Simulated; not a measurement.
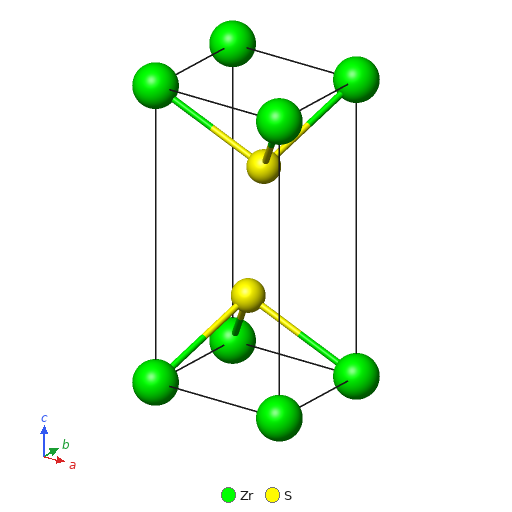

System: ZrS₂, space group P-3m1 (No. 164) (cell built by us, not taken from a database). The picture shows the cell.

Structure:
```xyz
3
Lattice="3.8214 0.0000 0.0000 -1.9107 3.3094 0.0000 0.0000 0.0000 5.7397" Properties=species:S:1:pos:R:3 pbc="T T T"
Zr    0.0000    0.0000    0.0000
S     0.0000    2.2063    1.3722
S     1.9107    1.1031    4.3676
```

Calculation: Born effective charges by linear response at the zone centre, in units of the proton charge, Cartesian axes of the given cell; DFT, r2SCAN, plane waves, PAW. Level: r2SCAN, no spin polarisation.

periodic directions 3; potentials PAW; wave cutoff 500 eV; k mesh 6×6×4.

What does the calculation give for the mean Born effective charge of each atom? The cases: Zr; S 1; S 2.

The largest in size is that of Zr, 5.24 e, and the charges add up to 0.00 e. Zr is the most anisotropic: its diagonal components run from 1.93 to 6.90 e. The Born charge xx, in e, is 6.90 for Zr, −3.45 for S 1 and −3.45 for S 2. The Born charge zz, in e, is 1.927 for Zr, −0.963 for S 1 and −0.963 for S 2.

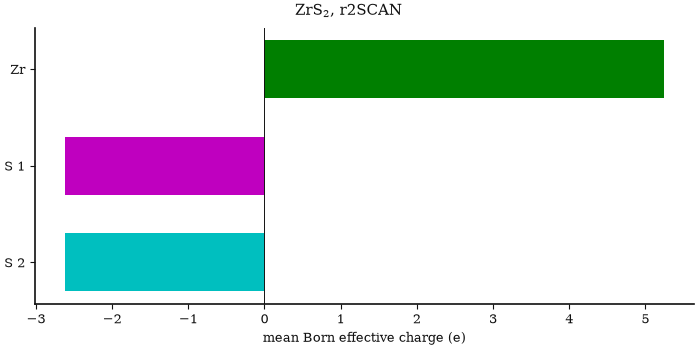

Timing: the run behind this (3 atoms in its input) needed 90 s on 2 threads of AMD EPYC 7R13 (Zen 3), with a peak memory of 1.6 GiB. Launch command: `dft run input.yaml --threads 2 --pin off --max-ram 20275MiB --backend cpu --events-out ev --progress --plain --runs-dir out`. The host was shared with other jobs. The program was a development build.
